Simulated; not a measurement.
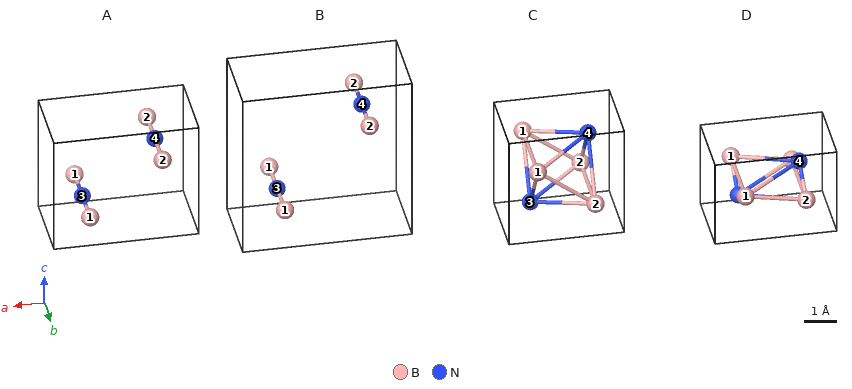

4 geometries from one relaxation of solid BN (built on the AuCd (B19)_51 type) (coarse preliminary run), in shuffled order. A ball-and-stick model of the cell of the calculation, seen from a free direction.

Case: AuCd (B19) type (Pmma, No. 51).

Theory: DFT PBE, scalar-relativistic, plane waves, PAW. (plane-wave cutoff 420 eV; k-point mesh 4 × 6 × 4; occupations gaussian; smearing width 0.1 eV; no spin polarisation; cell and atoms relaxed; force threshold 0.04 eV/Å; at most 70 steps)

Q: Order the frames from highest to lowest energy.

A: C, D, A, B. They are steps 0, 8, 17, 40, at +14.426 eV per cell of the calculation, +6.152 eV per cell of the calculation, +0.847 eV per cell of the calculation relative to the last. The energy falls by 14.426 eV per cell of the calculation in 33 accepted moves (40 points after the start). Largest force component: 0.96 eV/Å at the start, 0.0049 eV/Å at the end. The pressure goes from −33.95 to 0.12 GPa. The line search rejected the trial steps at points 25, 36, 37 of the run, counted from 0. At 4 points the geometry stayed and the basis and grid were re-selected for the new cell (energy shift of 0.306 eV per cell of the calculation at most each time). The largest moves relative to the cell, 2.52 Å, are those of B1 and B2. B2 goes along +c. Largest moves by element: B 2.52 Å, N 0.36 Å. Cell: a 3.790 → 5.563 Å (+46.8 %), b 2.508 → 2.623 Å (+4.6 %), c 3.870 → 5.772 Å (+49.2 %). Volume +128.9 %. Near-neighbour distances that change, for instance: B1–N3 2.309 → 5.918 Å, B1–N4 2.323 → 4.215 Å, B1–B2 2.384 → 4.006 Å, B1–N3 (another image) 2.302 → 1.311 Å. The space group (tolerance 0.01 Å) goes from Pmma (No. 51) to Cmmm (No. 65). The run took 69 s on 1 thread of Arm Neoverse V1 (shared host), peak memory 0.34 GiB.
